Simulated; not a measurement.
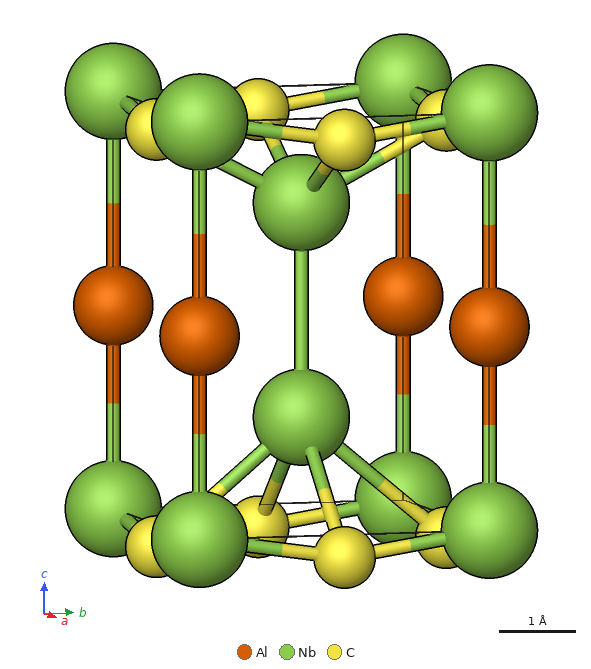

Ball-and-stick model, viewed slightly off an axis. The parallelepiped is the conventional unit cell. Cell: a = 4.01 Å, b = 4.01 Å, c = 5.56 Å, α = 90.00°, β = 90.00°, γ = 90.00°.

The structure comes from a random cell made by a generator, so it need not be a real form of the compound. Earlier steps of the study, as a rule a relaxation of our own, may have changed the cell and positions, so they can lie some per cent off the listed ones. It was run through an electronic-structure code as a DFT input.

Describe the crystal.

Answer. The solid is Nb3AlC2. Space group: P4mm (No. 99). Lattice: primitive tetragonal. It has 6 atoms to the cell (3 Nb, 1 Al, 2 C). By contacts within bonding range, the coordination numbers are Nb 6, Al 2 and C 6. Some metal-metal contacts may not be counted.

Computational set-up: DFT PBE, scalar-relativistic, plane waves, PAW, E_cut = 420 eV, a 10×10×8 k-point mesh, Gaussian smearing of 0.1 eV, no spin polarisation.

Does it come out as a metal, or with a gap?

Answer. No gap: in this calculation bands cross the Fermi level.

What does a Bader analysis give?

Answer. Nb +0.70 to +1.18 e; Al +0.06 e; C -1.53 e.

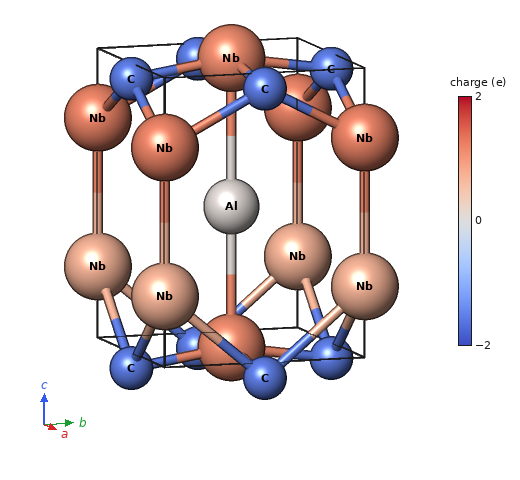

The atoms coloured by those charges. The run's cell of 6 atoms is drawn, so axes and origin can differ from the first picture.

Is this the optimised geometry for these settings?

Answer. Yes. All forces vanish to within 0.01 eV/Å. The pressure is 0.0 GPa, close to zero.

Cost: the PBE single point behind this (6 atoms in its input) took 2.6 min on one thread of Intel Xeon at 2.7 GHz, with a peak memory of 0.66 GiB. The command was `dft run input.yaml --threads 1 --pin off --max-ram 2560MiB --backend cpu --events-out ev --progress --plain --runs-dir out`. The host was shared, and the program was a development build.
